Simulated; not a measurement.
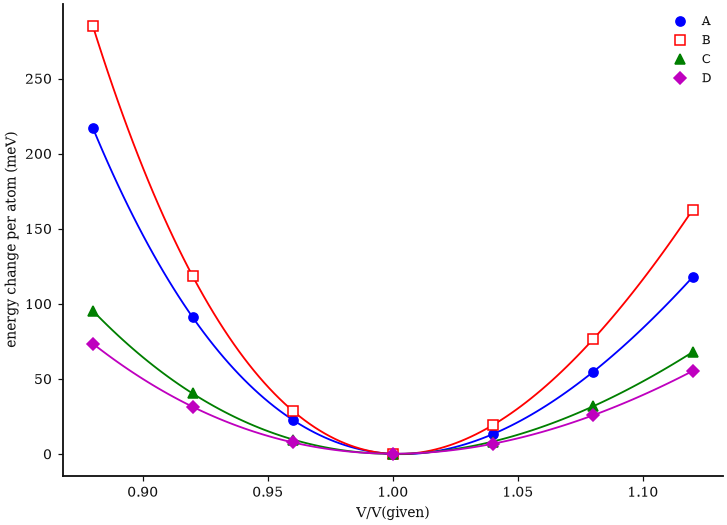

The figure shows the energy change per atom against V/V(given), with one curve for each element, for Ir, Ru, Sc and Ti (all in space group Im-3m (No. 229)). The labels are replaced by letters.

Method: plane-wave DFT, scalar-relativistic PAW made under PBE with cores redone for the functional, no dispersion; the given relaxed cell is scaled uniformly, energy at zero smearing counts from the unscaled cell, pressure at the given Fermi-Dirac smearing is positive in compression. Level: r2SCAN, spin-polarised.

- wave cutoff: 500 eV
- smearing width: 0.05 eV

Q: Which letter stands for which compound?

A: A: Ru; B: Ir; C: Ti; D: Sc.

Run times: 28 timed runs behind this (r2SCAN equation of state) needed 5.8 to 13 s of wall time each (median 8.5 s), on 2 threads of various Arm Neoverse and Intel Xeon processors. Shared hosts; development build.
